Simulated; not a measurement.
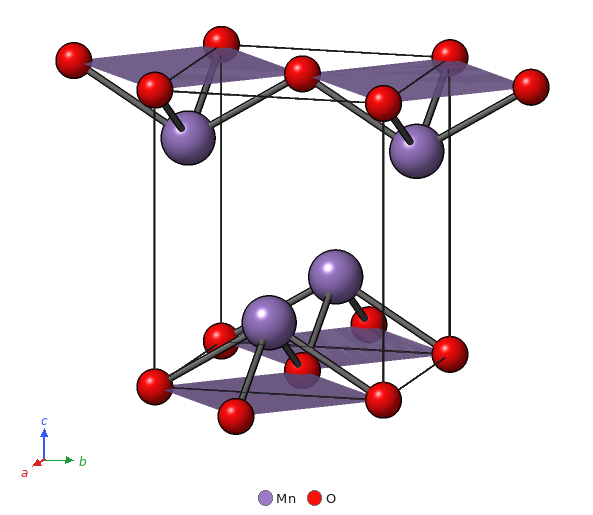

The structure above is drawn in polyhedral style and viewed slightly off an axis. The conventional unit cell is drawn as a box. Some atoms of the next cells are drawn as well. Cell: a = 3.24 Å, b = 3.24 Å, c = 4.12 Å, α = 90.00°, β = 90.00°, γ = 90.00°.

The geometry is that of a generated cell, made by putting these elements into a known structure type (the compound may or may not exist in this form), without relaxation. A calculation with the program used it as input.

**What can be read from this drawing?**

Its composition is MnO. Space group: P4/nmm (No. 129). Lattice: primitive tetragonal. In the cell are 2 Mn, 2 O, which makes 2 formula units. The coordination shell of Mn holds four O at about 1.9 Å. O is linked to four Mn in a distorted tetrahedral arrangement at about 1.9 Å. Some metal-metal contacts may not be counted. The contacts within bonding distance build MnO layers parallel to (001).

Calculation details: DFT, PAW plane waves, r2SCAN; a 500 eV plane-wave basis, k-points about 0.31 Å⁻¹ apart, Fermi-Dirac smearing of 0.035 eV, collinear spins.

**Which atoms carry magnetic moments in this run, and how do they order?**

The state reached is antiferromagnetic. Sizes: Mn 3.2 μB; net moment 0.0 μB in the run's cell of 8 atoms.

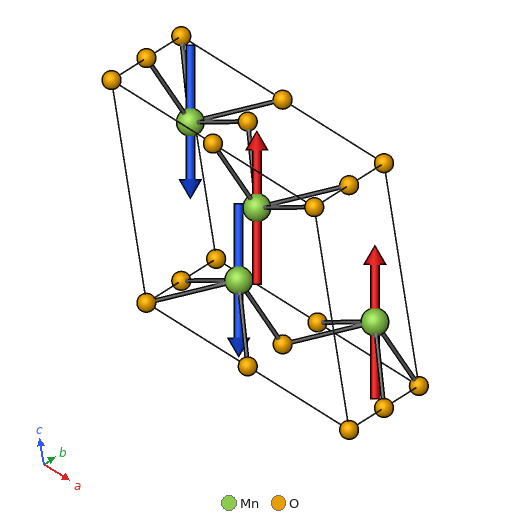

Site moments above 0.25 μB as arrows, small induced ones on non-metal atoms left out (red along the largest or up, blue against, purple across). The run's cell of 8 atoms is drawn in a reduced setting, so axes and origin can differ from the first picture.

**How large a gap does the method give, if there is one?**

No gap: in this calculation bands cross the Fermi level.

**How charged are the atoms, by the Bader scheme?**

Mn +1.17 e; O -1.17 e.

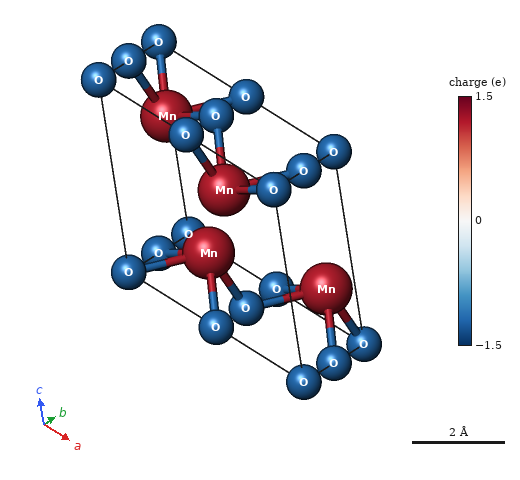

The atoms coloured by those charges. The run's cell of 8 atoms is drawn in a reduced setting, so axes and origin can differ from the first picture.

**Do the forces and the stress vanish for this geometry?**

No. The largest force is 1.57 eV/Å, on Mn. The pressure is 34.7 GPa, so the cell would expand.

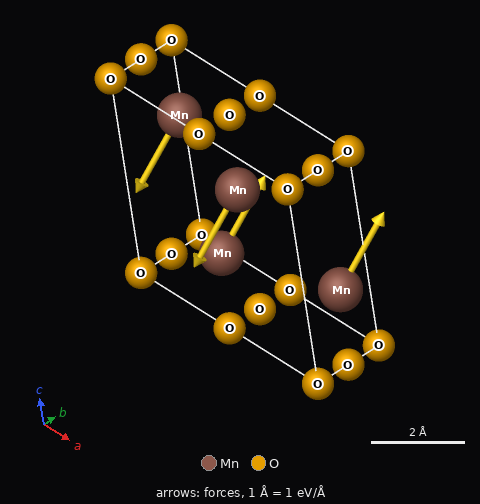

The forces as arrows. The run's cell of 8 atoms is drawn in a reduced setting, so axes and origin can differ from the first picture.

The run behind this (8 atoms in its input) took 2.8 min (wall time) on one thread (processor not recorded). The program was a development build.
